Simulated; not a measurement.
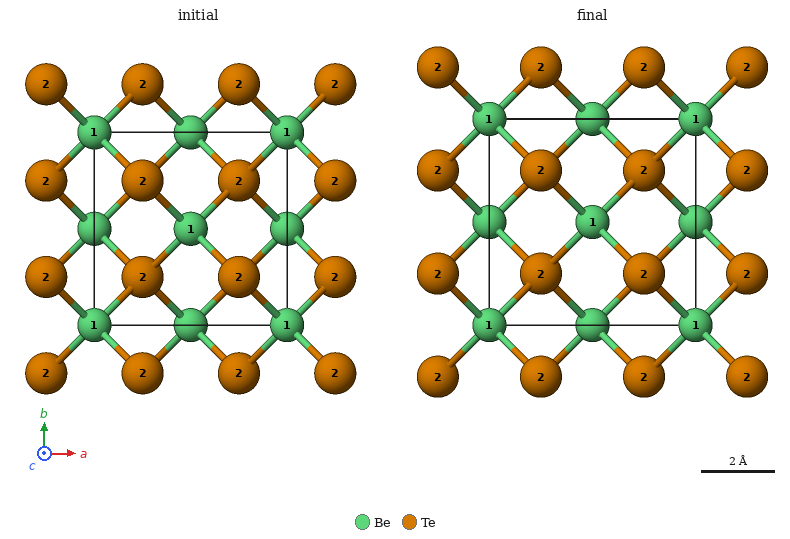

The structure of solid BeTe (built on the zincblende type) before (left) and after (right) a relaxation, at one scale.

Style: ball-and-stick. Shown: the conventional cell (4 times the calculation's cell), along the c axis. Lengths and directions refer to the drawn axes.

Theory: DFT, PBE, plane waves, PAW.

Input
```yaml
crystal:
  lattice:
    - [0.0, 2.6469200441, 2.6469200441]
    - [2.6469200441, 0.0, 2.6469200441]
    - [2.6469200441, 2.6469200441, 0.0]
  atoms:
    - { symbol: Be, position: [0.0, 0.0, 0.0] }
    - { symbol: Te, position: [0.25, 0.25, 0.25] }
kpoints:
  mp_grid: { grid: [8, 8, 8] }
hamiltonian:
  xc: pbe
scf:
  occupations: { method: fermi_dirac, width: 0.02 }
relax:
  f_tol: 0.005
  cell: {}
```

Command:
```bash
dft run input.yaml --threads 4 --pin off --max-ram 7372MiB --backend cpu --events-out ev --progress --plain --runs-dir out
```

**Describe what moved and what it gained.**

After 3 accepted moves (4 points after the start) the energy has fallen by 0.376 eV per cell of the calculation. All forces vanish by symmetry, so only the cell relaxes. The pressure goes from 17.12 to 0.00 GPa. The SCF was repeated once at an unchanged geometry on a basis and grid sized afresh for the cell, which shifted the energy by 1.7 meV per cell of the calculation at most. No atom moves by more than 0.005 Å relative to the cell. The volume changes by +22.5 %, with a = b = c 5.294 → 5.664 Å (+7.0 %). Near-neighbour distances that change, for instance: Be1–Te2 2.292 → 2.453 Å. The space group stays F-43m (No. 216).

Cost: the PBE relaxation behind this (2 atoms in its input) took 2.8 s (wall time) on 4 threads of Arm Neoverse V1, with a peak memory of 0.33 GiB. The host was shared, and the program was a development build.
